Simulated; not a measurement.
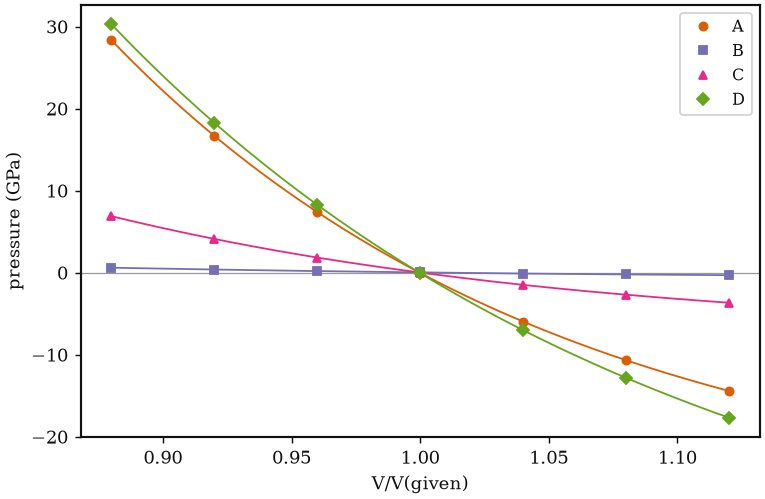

The figure shows the pressure against V/V(given), with one curve for each element, for Al, B, Co and Na (all in space group Fd-3m (No. 227)). The labels are replaced by letters.

Calculation: plane-wave DFT, scalar-relativistic PAW made under PBE with cores redone for the functional, no dispersion; the given relaxed cell is scaled uniformly, energy at zero smearing counts from the unscaled cell, pressure at the given Fermi-Dirac smearing is positive in compression. Level: LDA, no spin polarisation.

wave cutoff 420 eV; smearing width 0.1 eV.

Which letter stands for which compound?

A: Co; B: Na; C: Al; D: B.

Limits of the calculation: held non-magnetic: a magnetic state may lie lower (Co).

Timing: 28 timed runs behind this (inputs of 2 atoms) took 0.42 to 1.5 s of wall time each (median 0.81 s), on 2 threads of Arm Neoverse V2 (where recorded). Some hosts were shared with other jobs. The program was a development build.
